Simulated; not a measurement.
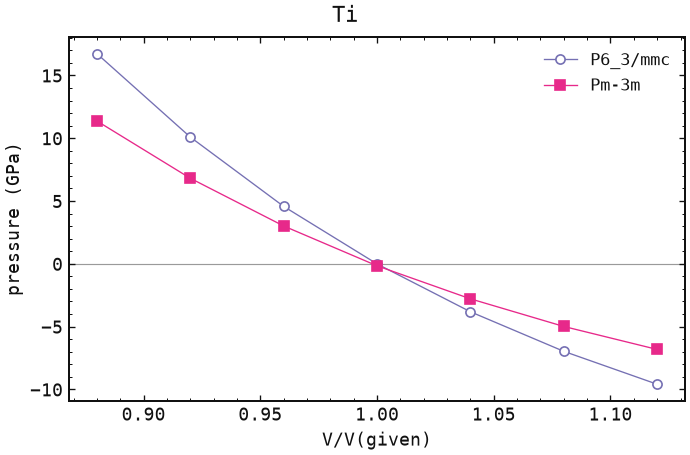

**Figure.** Pressure against V/V(given), with one curve for each structure, for Ti.

Settings that differ: P6_3/mmc: k mesh 20×20×11; Pm-3m: k mesh 13×13×13; V(given) differs: P6_3/mmc 17.93 Å³/atom, Pm-3m 19.20 Å³/atom.

The fitted equilibrium volumes, smallest first, are P6_3/mmc 17.89, Pm-3m 19.09 Å³/atom. The fitted bulk moduli, smallest first, are Pm-3m 74, P6_3/mmc 105 GPa. For P6_3/mmc, the pressure falls from 16.73 GPa at V/V(given) 0.88 to −9.59 GPa at 1.12, and changes sign near 1.00. For Pm-3m, the pressure falls from 11.37 GPa at V/V(given) 0.88 to −6.82 GPa at 1.12, and changes sign near 1.00.

How it was computed, with an electronic-structure code: plane-wave DFT, scalar-relativistic PAW made under PBE with cores redone for the functional, no dispersion; the given relaxed cell is scaled uniformly, energy at zero smearing counts from the unscaled cell, pressure at the given Fermi-Dirac smearing is positive in compression. Level: RPBE, no spin polarisation.

wave cutoff 420 eV; smearing width 0.1 eV.

Cost: 14 timed runs behind this (RPBE equation of state) took 0.61 to 5.1 s of wall time each (median 2 s), on 2 to 4 threads (processor not recorded). The program was a development build.
